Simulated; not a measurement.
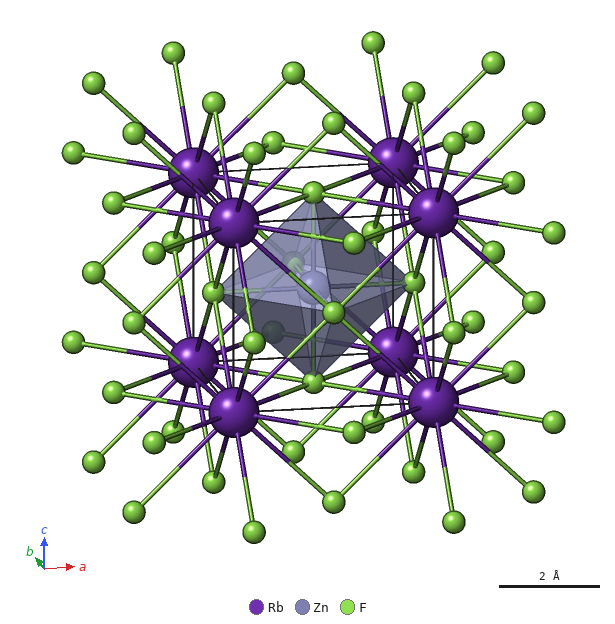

Crystal structure, polyhedral style, seen slightly off an axis. The edges of the conventional unit cell are marked. Some atoms of the next cells are drawn as well.

RbZnF₃, space group P4/mmm (No. 123), a = 4.11 Å, b = 4.11 Å, c = 3.94 Å, α = 90.00°, β = 90.00°, γ = 90.00°.

The numbers come from DFT, r2SCAN, plane waves, PAW, using plane-wave cutoff 500 eV, k-point mesh 6×6×6, no spin polarisation.

### What does the calculation say: metal or gapped?

An insulator at this level, with a gap of 4.68 eV, indirect; the smallest direct gap is 6.54 eV.

### What is the computed pressure?

The computed pressure is 4.0 GPa (compressed: it would expand). The stress isn't hydrostatic: its largest component is 6.6 GPa in size.

The cell started as a structure type filled with these elements by a generator (whether the compound takes this form wasn't checked). The cell was then strained or its atoms displaced on purpose. It went into a calculation with the program.

Time and hardware: the r2SCAN single point behind this (5 atoms in its input) needed 7.6 s of wall time on 2 threads (processor not recorded). Command: `dft run input.yaml --threads 2 --pin off --max-ram 2211MiB --backend cpu --events-out ev --progress --plain --runs-dir out`. The program was a development build.
